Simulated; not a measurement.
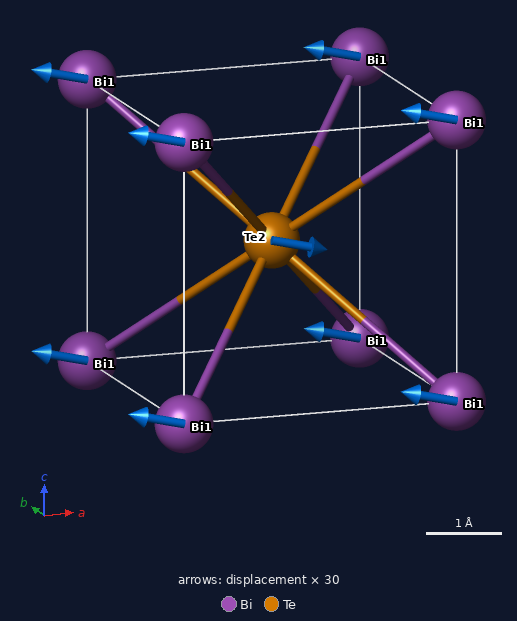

A crystal of BiTe (built on the CsCl type). The blue arrows show how the atoms are displaced (without the part that the change of the cell carries along), magnified 30 times. Besides, the cell is strained by +1.0 % roughly along [2 −3 0], −0.4 % roughly along [0 1 3], −1.5 % along [3 2 −1] (volume −0.9 %). Style: ball-and-stick. Shown: the cell of the calculation, slightly off an axis.

All numbers below come from DFT r2SCAN, scalar-relativistic, plane waves, PAW. (plane-wave cutoff 500 eV; k-point mesh 10 × 10 × 10; occupations gaussian; smearing width 0.05 eV; no spin polarisation)

> How are the atoms displaced, and what does the calculation give?

Atoms are displaced by 0.03 Å relative to the cell: Bi1 0.03 Å roughly along [−3 0 1], Te2 0.03 Å roughly along [3 0 −1]. No relaxation follows. Near-neighbour distances before and after: Bi–Te 3.381 → 3.303 to 3.429 Å. The space group (tolerance 0.01 Å) goes from Pm-3m (No. 221) to P1 (No. 1). The energy changes by less than 1 meV per atom. Pressure: 0.0 GPa before, 0.7 GPa after. The principal stresses (compression positive) are 1.1 GPa along [3 1 0], 0.8 GPa roughly along c, 0.1 GPa roughly along [−1 3 0]. The largest forces, 0.02 eV/Å, act on Bi1 and Te2.

Cost: of two timed runs behind this (r2SCAN single point; inputs of 2 atoms), the shorter needed 3.9 s of wall time and the longer 52 s, on 2 threads of Arm Neoverse V2. Launch command: `dft run input.yaml --threads 2 --pin off --max-ram 2662MiB --backend cpu --events-out ev --progress --plain --runs-dir out`. The hosts were shared, and the program was a development build.
